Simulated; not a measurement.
System: TiO, space group Fm-3m (No. 225) (one of a set of cubic test structures, which need not be the stable phase).

Method: equation of state of a cubic crystal from periodic Kohn-Sham density functional theory without spin, third-order Birch-Murnaghan fit to the free energies; pressure corrected for the finite basis (development build). Level: r2SCAN.

- structure type: rock salt
- atoms in cell: 2
- space group number: 225
- lattice centring: face-centred primitive
- k mesh: 14×14×14
- occupation method: Fermi–Dirac
- occupation width: 0.1 eV
- wave cutoff: 700 eV
- datasets: hard PAW
- density tolerance: 1e−09 eV
- bands: 13
- density cutoff ratio: 4
- search for lower states: default
- xc grid level: 2

What does the calculation give for the energy above the lowest point and pressure against volume? The volume takes the values 9.02, 9.32, 9.61, 9.91, 10.20 Å³/atom.

A third-order Birch–Murnaghan fit gives V0 = 9.65 Å³/atom, B0 = 241 GPa and B′ = 4.4. The energy above the lowest point is 33.9 meV/atom at volume 9.02 Å³/atom and 21.6 meV/atom at 10.20 Å³/atom; the lowest computed point is at volume 9.61 Å³/atom (0.0 meV/atom). The pressure falls from 18.6 GPa at volume 9.02 Å³/atom to −11.9 GPa at 10.20 Å³/atom, and changes sign near 9.65 Å³/atom.

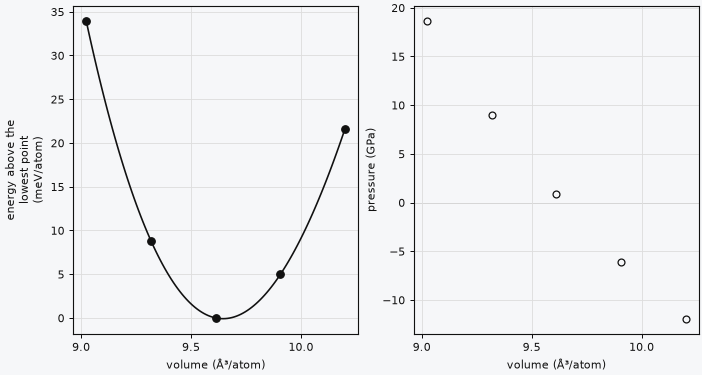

Note: pseudopotentials made with PBE, not this functional.
